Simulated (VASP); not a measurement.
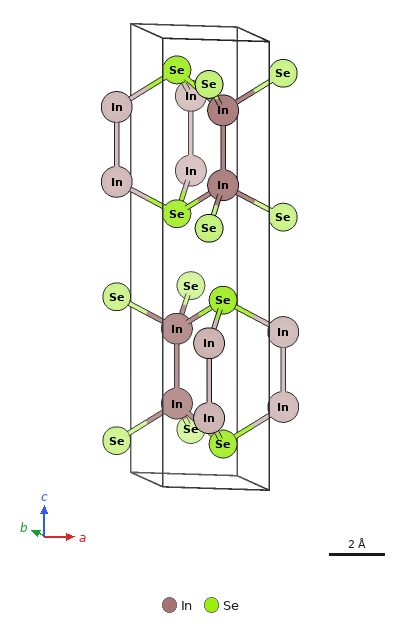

*The structure as given in the input (ball-and-stick view of the cell of the calculation, seen slightly off an axis; neighbours outside the cell are drawn fainter).*

## Optical-spectrum calculation, with input and output: InSe (part 1 of 4)

- system: InSe (P6₃/mmc, 8 atoms in the cell)
- method: Kohn-Sham DFT of a periodic cell, PBE, VASP PAW PBE potentials, recommended, no spin polarisation (VASP 6.6.1)

The structure was built on a prototype by a generator; it need not be a known phase.

### INCAR
```
SYSTEM = InSe
  PREC = Accurate
  ENCUT = 400
  EDIFF = 1E-6
  ISMEAR = 0
  SIGMA = 0.02
  LREAL = .FALSE.
  LASPH = .TRUE.
  NELM = 60
  ALGO = Normal
  ISIF = 2
  LWAVE = .FALSE.
  LCHARG = .FALSE.
  GGA = PE
  LOPTICS = .TRUE.
  NBANDS = 70
  NEDOS = 2000
  CSHIFT = 0.1
```

### KPOINTS
```
regular mesh
0
G
  12 12 2
  0 0 0
```

### POSCAR
```
InSe
1.0
    4.0321066000      0.0000000000      0.0000000000
   -2.0160533000      3.4919067000      0.0000000000
    0.0000000000      0.0000000000     16.7472324000
In Se
4 4
Direct
    0.3333334000      0.6666667000      0.1666036000
    0.6666666000      0.3333334000      0.6666036000
    0.3333334000      0.6666667000      0.3333964000
    0.6666666000      0.3333334000      0.8333964000
    0.3333334000      0.6666667000      0.5896630000
    0.6666666000      0.3333334000      0.0896629000
    0.3333334000      0.6666667000      0.9103370000
    0.6666666000      0.3333334000      0.4103371000
```

Machine: 1 thread of Intel Xeon (Sapphire Rapids), 64 GiB of memory available, shared host.

Launch command:
```bash
cat potpaw_PBE.64/In_d/POTCAR potpaw_PBE.64/Se/POTCAR > POTCAR
mpirun -np 1 vasp_std > vasp.out
```

### OSZICAR
```
N       E                     dE             d eps       ncg     rms          rms(c)
DAV:   1     0.719051111274E+03    0.71905E+03   -0.26990E+04  5366   0.101E+03
DAV:   2     0.876889002198E+02   -0.63136E+03   -0.58728E+03  5352   0.306E+02
DAV:   3    -0.220600648201E+02   -0.10975E+03   -0.10547E+03  6050   0.133E+02
DAV:   4    -0.289882026789E+02   -0.69281E+01   -0.68668E+01  6560   0.353E+01
DAV:   5    -0.292157369827E+02   -0.22753E+00   -0.22743E+00  7032   0.639E+00    0.955E+00
DAV:   6    -0.283390648468E+02    0.87667E+00   -0.66924E-01  7554   0.111E+01    0.579E+00
DAV:   7    -0.283194410667E+02    0.19624E-01   -0.68749E-01  7504   0.343E+00    0.129E+00
DAV:   8    -0.283151586985E+02    0.42824E-02   -0.61946E-02  7696   0.187E+00    0.897E-01
DAV:   9    -0.283173349840E+02   -0.21763E-02   -0.12410E-02  6424   0.383E-01    0.319E-01
DAV:  10    -0.283179973746E+02   -0.66239E-03   -0.96140E-04  7592   0.164E-01    0.150E-01
DAV:  11    -0.283182856941E+02   -0.28832E-03   -0.52378E-04  5896   0.130E-01    0.408E-02
DAV:  12    -0.283182897844E+02   -0.40903E-05   -0.56826E-05  8000   0.529E-02    0.335E-02
DAV:  13    -0.283182902645E+02   -0.48017E-06   -0.91583E-06  6432   0.120E-02
   1 F= -.28318290E+02 E0= -.28318290E+02  d E =-.245271E-12
 imaginary and real dielectric function
```

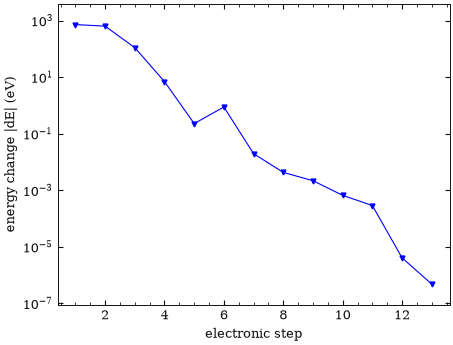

*Convergence of the self-consistent field: energy change |dE| against the electronic step.*

It takes 13 electronic steps. The density is held fixed in the first few steps, and dE rises again when its update begins.

### Parts of OUTCAR
```
SYSTEM = InSe
   PREC = Accurate
   ENCUT = 400
   EDIFF = 1E-6
   ISMEAR = 0
   LREAL = .FALSE.
   LASPH = .TRUE.
   NELM = 60
   ISIF = 2
   GGA = PE

 ion  position               nearest neighbor table
   1  0.333  0.667  0.167-   6 2.66   6 2.66   6 2.66   3 2.79
   2  0.667  0.333  0.667-   5 2.66   5 2.66   5 2.66   4 2.79
   3  0.333  0.667  0.333-   8 2.66   8 2.66   8 2.66   1 2.79
   4  0.667  0.333  0.833-   7 2.66   7 2.66   7 2.66   2 2.79
   5  0.333  0.667  0.590-   2 2.66   2 2.66   2 2.66
   6  0.667  0.333  0.090-   1 2.66   1 2.66   1 2.66
   7  0.333  0.667  0.910-   4 2.66   4 2.66   4 2.66
   8  0.667  0.333  0.410-   3 2.66   3 2.66   3 2.66

  LATTYP: Found a hexagonal cell.
 ALAT       =     4.0321066000
 C/A-ratio  =     4.1534696528

  Lattice vectors:

 A1 = (   4.0321066000,   0.0000000000,   0.0000000000)
 A2 = (  -2.0160533000,   3.4919067000,   0.0000000000)
 A3 = (   0.0000000000,   0.0000000000,  16.7472324000)

Analysis of symmetry for initial positions (statically):
=====================================================================
 Subroutine PRICEL returns:
 Original cell was already a primitive cell.

 Routine SETGRP: Setting up the symmetry group for a
 hexagonal supercell.

 Subroutine GETGRP returns: Found 24 space group operations
 (whereof 12 operations were pure point group operations)
 out of a pool of 24 trial point group operations.

The static configuration has the point symmetry D_3d.
 The point group associated with its full space group is D_6h.

Analysis of symmetry for dynamics (positions and initial velocities):
=====================================================================
 Subroutine PRICEL returns:
 Original cell was already a primitive cell.

 Routine SETGRP: Setting up the symmetry group for a
 hexagonal supercell.

 Subroutine GETGRP returns: Found 24 space group operations
 (whereof 12 operations were pure point group operations)
 out of a pool of 24 trial point group operations.

The dynamic configuration has the point symmetry D_3d.
 The point group associated with its full space group is D_6h.

 Subroutine INISYM returns: Found 24 space group operations
 (whereof 12 operations are pure point group operations),
 and found     1 'primitive' translations

----------------------------------------------------------------------------------------

                                     Primitive cell

  volume of cell :     235.7967

  direct lattice vectors                    reciprocal lattice vectors
     4.032106600  0.000000000  0.000000000     0.248009316  0.143188247  0.000000000
    -2.016053300  3.491906700  0.000000000     0.000000000  0.286376495  0.000000000
     0.000000000  0.000000000 16.747232400     0.000000000  0.000000000  0.059711359

  length of vectors
     4.032106600  4.032106560 16.747232400     0.286376492  0.286376495  0.059711359

  position of ions in fractional coordinates (direct lattice)
     0.333333400  0.666666700  0.166603600
     0.666666600  0.333333400  0.666603600
     0.333333400  0.666666700  0.333396400
     0.666666600  0.333333400  0.833396400
     0.333333400  0.666666700  0.589663000
     0.666666600  0.333333400  0.089662900
     0.333333400  0.666666700  0.910337000
     0.666666600  0.333333400  0.410337100

  ion indices of the primitive-cell ions
   primitive index   ion index
                 1           1
                 2           2
                 3           3
                 4           4
                 5           5
                 6           6
                 7           7
                 8           8

----------------------------------------------------------------------------------------

 KPOINTS: regular mesh

Automatic generation of k-mesh.
 Grid dimensions read from file:
 generate k-points for:   12   12    2

 Generating k-lattice:

  Cartesian coordinates                     Fractional coordinates (reciprocal lattice)
     0.020667443  0.011932354  0.000000000     0.083333333  0.000000000  0.000000000
     0.000000000  0.023864708  0.000000000     0.000000000  0.083333333  0.000000000
     0.000000000  0.000000000  0.029855679     0.000000000  0.000000000  0.500000000

  Length of vectors
     0.023864708  0.023864708  0.029855679

  Shift w.r.t. Gamma in fractional coordinates (k-lattice)
     0.000000000  0.000000000  0.000000000

 Subroutine IBZKPT returns following result:
 ===========================================

 Found     38 irreducible k-points:

 Following reciprocal coordinates:
            Coordinates               Weight
  0.000000  0.000000  0.000000      1.000000
  0.083333  0.000000  0.000000      6.000000
  0.166667 -0.000000  0.000000      6.000000
  0.250000 -0.000000  0.000000      6.000000
  0.333333  0.000000  0.000000      6.000000
  0.416667 -0.000000  0.000000      6.000000
  0.500000 -0.000000  0.000000      3.000000
  0.083333  0.083333  0.000000      6.000000
  0.166667  0.083333  0.000000     12.000000
  0.250000  0.083333  0.000000     12.000000
  0.333333  0.083333  0.000000     12.000000
  0.416667  0.083333  0.000000     12.000000
  0.166667  0.166667  0.000000      6.000000
  0.250000  0.166667  0.000000     12.000000
  0.333333  0.166667  0.000000     12.000000
  0.416667  0.166667  0.000000      6.000000
  0.250000  0.250000  0.000000      6.000000
  0.333333  0.250000  0.000000     12.000000
  0.333333  0.333333  0.000000      2.000000
  0.000000  0.000000  0.500000      1.000000
  0.083333  0.000000  0.500000      6.000000
  0.166667 -0.000000  0.500000      6.000000
  0.250000 -0.000000  0.500000      6.000000
  0.333333  0.000000  0.500000      6.000000
 [... further k-points ...]
   k-points           NKPTS =     38   k-points in BZ     NKDIM =     38   number of bands    NBANDS=     70
   number of dos      NEDOS =   2000   number of ions     NIONS =      8
   total plane-waves  NPLWV =  87808
   dimension x,y,z NGX =    28 NGY =   28 NGZ =  112
   dimension x,y,z NGXF=    56 NGYF=   56 NGZF=  224
   ions per type =               4   4
   NGX,Y,Z   is equivalent  to a cutoff of  11.54, 11.54, 11.12 a.u.
   NGXF,Y,Z  is equivalent  to a cutoff of  23.09, 23.09, 22.24 a.u.
 SYSTEM =  InSe
   PREC   = accura    normal or accurate (medium, high low for compatibility)
   ISTART =      0    job   : 0-new  1-cont  2-samecut
   ICHARG =      2    charge: 1-file 2-atom 10-const
   ISPIN  =      1    spin polarized calculation?
   LNONCOLLINEAR =      F non collinear calculations
   LSORBIT =      F    spin-orbit coupling
   LASPH  =      T    aspherical Exc in radial PAW
   ENCUT  =  400.0 eV  29.40 Ry    5.42 a.u.   6.58  6.58 27.31*2*pi/ulx,y,z
   NELM   =     60;   NELMIN=  2; NELMDL= -5     # of ELM steps
   EDIFF  = 0.1E-05   stopping-criterion for ELM
   LREAL  =      F    real-space projection
   EDIFFG = 0.1E-04   stopping-criterion for IOM
   NSW    =      0    number of steps for IOM
   IBRION =     -1    ionic relax: 0-MD 1-quasi-New 2-CG
   NFREE  =      0    steps in history (QN), initial steepest desc. (CG)
   ISIF   =      2    stress and relaxation
   ISYM   =      2    0-nonsym 1-usesym 2-fastsym
   POTIM  = 0.5000    time-step for ionic-motion
   TEBEG  =    0.0;   TEEND  =   0.0 temperature during run
   PSTRESS=    0.0 pullay stress
   NELECT =      76.0000    total number of electrons
   NUPDOWN=      -1.0000    fix difference up-down
   EMIN   =  10.00;   EMAX   =-10.00  energy-range for DOS
   EFERMI =   0.00;   METHOD = LEGACY
   ISMEAR =     0;   SIGMA  =   0.02  broadening in eV -4-tet -1-fermi 0-gaus
   EFERMI_NEDOS =   21; number of points for ismear=-14 and -15
   IALGO  =     38    algorithm
   IMIX   =      4    mixing-type and parameters
     AMIX     =   0.40;   BMIX     =  1.00
     AMIX_MAG =   1.60;   BMIX_MAG =  1.00
  volume/ion in A,a.u.               =      29.47       198.90
  Fermi-wavevector in a.u.,A,eV,Ry     =   1.122449  2.121122 17.141882  1.259893
  Thomas-Fermi vector in A             =   2.259110
   LORBIT       =      0    0 simple, 1 ext, 2 COOP (PROOUT), +10 PAW based schemes
   GGA     = PE    functional components
   LHFCALC =     F    Hartree Fock is set to
   AEXX    =    0.0000 exact exchange contribution
   IVDW    =     0    specifies the selected vdW correction
   LEPSILON=     F    determine dielectric tensor
   LRPA    =     F    only Hartree local field effects (RPA)
 non-spin polarized calculation
 Gauss-broadening in eV      SIGMA  =   0.02
  energy-cutoff  :      400.00
  volume of cell :      235.80
 maximum number of plane-waves:      4375
 NGX is ok and might be reduce to    28
   NGX = 13   NGY = 13   NGZ = 55

 number of electron      75.9999971 magnetization

 Free energy of the ion-electron system (eV)
  ---------------------------------------------------
  ext. energy  EPLUGINS =         0.00000000
  ---------------------------------------------------
  free energy    TOTEN  =       -28.31829026 eV

  energy without entropy =      -28.31829026  energy(sigma->0) =      -28.31829026

 E-fermi :   4.1088     XC(G=0):  -8.8809     alpha+bet : -9.3763

 val. band max:        4.0218955475   @ k =   0.0000   0.0000   0.0000
 cond. band min:       4.3741439694   @ k =   0.0000   0.0000   0.0000
 fundamental gap:      0.3522484219
 Fermi energy:         4.1088186491

 k-point     1 :       0.0000    0.0000    0.0000
  band No.  band energies     occupation
      1     -10.7666      2.00000
      2     -10.7658      2.00000
      3     -10.5812      2.00000
      4     -10.5812      2.00000
      5     -10.5808      2.00000
      6     -10.5808      2.00000
      7     -10.4976      2.00000
      8     -10.4976      2.00000
      9     -10.4975      2.00000
     10     -10.4975      2.00000
     11     -10.4903      2.00000
     12     -10.4903      2.00000
     13     -10.4902      2.00000
     14     -10.4902      2.00000
     15     -10.3136      2.00000
     16     -10.3136      2.00000
     17     -10.3134      2.00000
     18     -10.3134      2.00000
     19     -10.2880      2.00000
     20     -10.2830      2.00000
     21      -9.4411      2.00000
     22      -9.3139      2.00000
     23      -9.1476      2.00000
     24      -9.0076      2.00000
     25      -2.2761      2.00000
     26      -1.9287      2.00000
     27      -0.2581      2.00000
     28       0.6213      2.00000
     29       2.4835      2.00000
     30       2.6371      2.00000
     31       2.6371      2.00000
     32       2.7081      2.00000
     33       2.7081      2.00000
     34       2.8531      2.00000
     35       2.8531      2.00000
     36       2.9288      2.00000
     37       2.9288      2.00000
     38       4.0219      2.00000
     39       4.3741      0.00000
     40       5.7589      0.00000
     41       6.1392      0.00000
     42       6.1455      0.00000
     43       8.2102      0.00000
     44       8.2102      0.00000
     45       8.3612      0.00000
     46       8.3612      0.00000
     47       9.0975      0.00000
     48       9.4110      0.00000
     49       9.4110      0.00000
     50       9.6936      0.00000

 k-point     2 :       0.0833    0.0000    0.0000
  band No.  band energies     occupation
      1     -10.7661      2.00000
      2     -10.7653      2.00000
      3     -10.6068      2.00000
      4     -10.6033      2.00000
      5     -10.5802      2.00000
      6     -10.5797      2.00000
      7     -10.5269      2.00000
      8     -10.5229      2.00000
      9     -10.4928      2.00000
     10     -10.4926      2.00000
     11     -10.4921      2.00000
     12     -10.4920      2.00000
     13     -10.4869      2.00000
     14     -10.4868      2.00000
     15     -10.3363      2.00000
     16     -10.3332      2.00000
     17     -10.3142      2.00000
     18     -10.3139      2.00000
     19     -10.2571      2.00000
     20     -10.2566      2.00000
     21      -9.3665      2.00000
     22      -9.2436      2.00000
     23      -9.0808      2.00000
     24      -8.9448      2.00000
     25      -2.2262      2.00000
     26      -1.9088      2.00000
     27      -0.2215      2.00000
     28       0.4934      2.00000
     29       2.1188      2.00000
     30       2.3033      2.00000
     31       2.3478      2.00000
     32       2.5430      2.00000
     33       2.5572      2.00000
     34       2.6228      2.00000
     35       2.7757      2.00000
     36       2.8626      2.00000
     37       2.8746      2.00000
     38       3.9804      2.00000
     39       4.8949      0.00000
     40       5.9331      0.00000
     41       6.4747      0.00000
     42       6.5154      0.00000
     43       7.8192      0.00000
     44       8.0255      0.00000
     45       8.2916      0.00000
     46       8.4197      0.00000
     47       8.9862      0.00000
     48       9.2437      0.00000
     49       9.4272      0.00000
     50       9.5628      0.00000

 k-point     3 :       0.1667   -0.0000    0.0000
  band No.  band energies     occupation
      1     -10.7683      2.00000
      2     -10.7680      2.00000
      3     -10.6631      2.00000
      4     -10.6536      2.00000
      5     -10.5949      2.00000
      6     -10.5844      2.00000
      7     -10.5783      2.00000
      8     -10.5778      2.00000
      9     -10.4971      2.00000
     10     -10.4970      2.00000
     11     -10.4797      2.00000
     12     -10.4795      2.00000
     13     -10.4766      2.00000
     14     -10.4765      2.00000
     15     -10.3542      2.00000
     16     -10.3512      2.00000
     17     -10.3158      2.00000
     18     -10.3155      2.00000
     19     -10.2224      2.00000
     20     -10.2216      2.00000
     21      -9.1663      2.00000
     22      -9.0532      2.00000
     23      -8.8996      2.00000
     24      -8.7737      2.00000
     25      -2.0938      2.00000
     26      -1.8771      2.00000
     27      -0.1494      2.00000
     28       0.0942      2.00000
     29       1.3426      2.00000
     30       1.4575      2.00000
     31       1.6582      2.00000
     32       2.3096      2.00000
     33       2.3202      2.00000
     34       2.4105      2.00000
     35       2.5723      2.00000
     36       2.6863      2.00000
     37       2.9582      2.00000
     38       3.7861      2.00000
     39       5.6041      0.00000
     40       6.1320      0.00000
     41       6.6226      0.00000
     42       6.9317      0.00000
     43       7.5452      0.00000
     44       7.8245      0.00000
     45       8.3659      0.00000
     46       8.4751      0.00000
     47       8.5079      0.00000
     48       8.9198      0.00000
     49       9.5706      0.00000
     50       9.9672      0.00000

 k-point     4 :       0.2500   -0.0000    0.0000
  band No.  band energies     occupation
      1     -10.7915      2.00000
      2     -10.7874      2.00000
      3     -10.7036      2.00000
      4     -10.6953      2.00000
      5     -10.6683      2.00000
      6     -10.6551      2.00000
      7     -10.5774      2.00000
      8     -10.5769      2.00000
      9     -10.5037      2.00000
     10     -10.5036      2.00000
     11     -10.4619      2.00000
     12     -10.4617      2.00000
     13     -10.4607      2.00000
     14     -10.4606      2.00000
     15     -10.3651      2.00000
     16     -10.3630      2.00000
     17     -10.3178      2.00000
     18     -10.3175      2.00000
     19     -10.1930      2.00000
     20     -10.1924      2.00000
     21      -8.8889      2.00000
     22      -8.7874      2.00000
     23      -8.6492      2.00000
     24      -8.5373      2.00000
     25      -1.9519      2.00000
     26      -1.9110      2.00000
     27      -0.5049      2.00000
     28      -0.2569      2.00000
     29       0.6024      2.00000
     30       0.8761      2.00000
     31       1.1308      2.00000
     32       2.0301      2.00000
     33       2.1547      2.00000
     34       2.2028      2.00000
     35       2.3152      2.00000
     36       2.4596      2.00000
     37       3.0385      2.00000
     38       3.3813      2.00000
     39       5.9519      0.00000
     40       5.9738      0.00000
     41       6.0389      0.00000
     42       6.5217      0.00000
     43       7.8382      0.00000
     44       7.9086      0.00000
     45       8.3126      0.00000
     46       8.5030      0.00000
     47       8.5427      0.00000
     48       8.6346      0.00000
     49      10.1891      0.00000
     50      10.4272      0.00000
```

Time and hardware: the VASP run behind this (8 atoms in its input) needed 5.7 min on one MPI rank of Intel Xeon Platinum 8488C (Sapphire Rapids). The machine was shared with other jobs.
